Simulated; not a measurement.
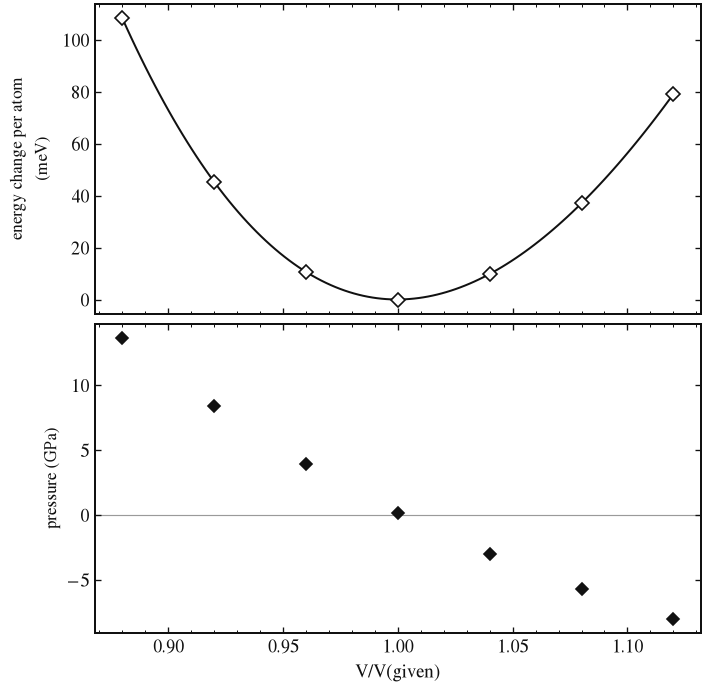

**Figure.** Energy change per atom and pressure against V/V(given) for Zr, space group Fm-3m (No. 225).

V(given) is 23.64 Å³/atom.

A third-order Birch–Murnaghan fit gives V0 = 23.63 Å³/atom, B0 = 86.5 GPa and B′ = 3.1. The energy change per atom is 108 meV at V/V(given) 0.88 and 79 meV at 1.12; the lowest computed point is at V/V(given) 1.00 (0 meV), in a single well. The pressure falls from 13.66 GPa at V/V(given) 0.88 to −8.01 GPa at 1.12, and changes sign near 1.00.

How it was computed, with an electronic-structure code: plane-wave DFT, scalar-relativistic PAW made under PBE with cores redone for the functional, no dispersion; the given relaxed cell is scaled uniformly, energy at zero smearing counts from the unscaled cell, pressure at the given Fermi-Dirac smearing is positive in compression. Level: revPBE, no spin polarisation.

- wave cutoff: 420 eV
- smearing width: 0.1 eV
- k mesh: 13×13×13

Cell as given: a = 3.222 Å, b = 3.222 Å, c = 3.222 Å, α = 60.00°, β = 60.00°, γ = 60.00°; 1 atom.

One of the inputs:
```
crystal:
  lattice:
    - [0.0, 2.2472099062, 2.2472099062]
    - [2.2472099062, 0.0, 2.2472099062]
    - [2.2472099062, 2.2472099062, 0.0]
  atoms:
    - { symbol: Zr, position: [0.0, 0.0, 0.0] }
hamiltonian:
  xc: revpbe
  pseudopotentials:
    kind: paw
    paw:
      Zr: "pseudopotentials/Zr.paw"
basis:
  ecutwfc: 420
  fft_grid_basis: typed
kpoints:
  mp_grid: { grid: [13, 13, 13], shift: [0, 0, 0] }
magnetization:
  spin_polarized: false
scf:
  occupations: { method: fermi_dirac, width: 0.1 }
  lower_state_search: "off"
output:
  stress: true
  write_density: true
  write_potential: true
  elf: true
  volumetric_format: npy
```

Time and hardware: 7 timed runs behind this (revPBE equation of state) took 0.71 to 1 s of wall time each (median 0.76 s), on 2 threads (processor not recorded). The program was a development build.
